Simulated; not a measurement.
System In2SbAs (space group P3m1, No. 156); source of the atomic positions: the geometry relaxed with the program, DFT, r2SCAN, plane waves, PAW; the starting structure was generated, so it need not be a known form of this composition.

```
As Sb In
1.0
     4.47019    0.00000    0.00000
    -2.23510    3.87130    0.00000
     0.00000    0.00000    7.36001
As Sb In
1 1 2
Direct
  0.66667 0.33333 0.00088
  0.33333 0.66667 0.49751
  0.66667 0.33333 0.64038
  0.33333 0.66667 0.11123
```

Bonds are taken as As–In below 3 Å and In–Sb below 3.2 Å; no other contact counts. Atoms with one bond or none are removed and atoms with two bonds are replaced by edges, until no such atom is left.

Derive the underlying net.

The result is a uninodal 4-connected, three-periodic net: As, Sb and In are 4-connected nodes. It is the lon net, known from lonsdaleite, wurtzite and tridymite. It is a single net, without interpenetration.

```
         node  links  point symbol             coordination sequence
As, Sb and In      4            6⁶  4 12 25 44 67 96 130 170 214 264
```

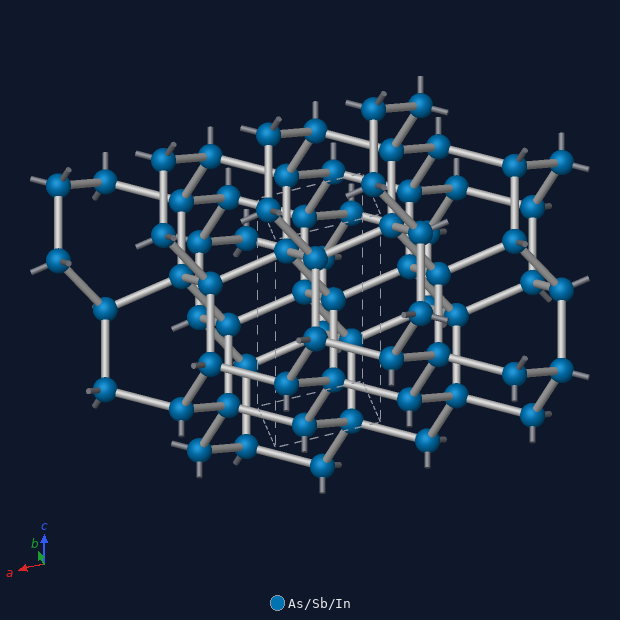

Nodes are coloured by topological kind. Short stubs are edges that leave the cut-out.

Time and hardware: the r2SCAN relaxation behind this (4 atoms in its input) took 1.7 min (wall time) on 2 threads (processor not recorded). The program was a development build.
